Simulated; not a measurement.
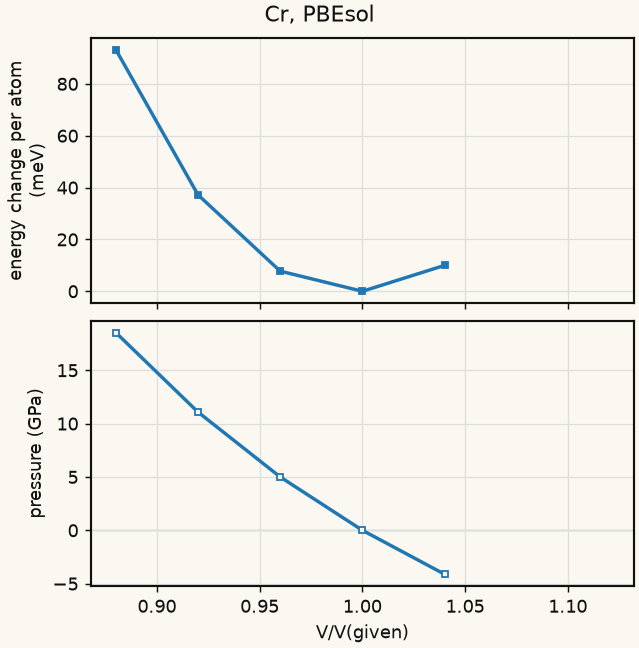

The figure shows the energy change per atom and pressure against V/V(given) for Cr, space group Fd-3m (No. 227).

Cell as given: a = 3.545 Å, b = 3.545 Å, c = 3.545 Å, α = 60.00°, β = 60.00°, γ = 60.00°; 2 atoms.

Computed with an electronic-structure code: plane-wave DFT, scalar-relativistic PAW made under PBE with cores redone for the functional, no dispersion; the given relaxed cell is scaled uniformly, energy at zero smearing counts from the unscaled cell, pressure at the given Fermi-Dirac smearing is positive in compression. Level: PBEsol, no spin polarisation.

- wave cutoff: 420 eV
- smearing width: 0.1 eV
- k mesh: 12×12×12

V(given) is 15.75 Å³/atom.

The points at V/V(given) 1.08 and 1.12 are left out of the plot. What values does the calculation give there?

```csv
V/V(given),energy change per atom (meV),pressure (GPa)
1.08,34.65,-7.53
1.12,71.46,-10.35
```

Keep in mind: held non-magnetic: a magnetic state may lie lower.

Run times: 7 timed runs behind this (PBEsol equation of state; inputs of 2 atoms) needed 0.54 to 0.82 s of wall time each (median 0.65 s), on 2 threads of AMD EPYC 9R45 (Zen 5). The hosts were shared, and the program was a development build.
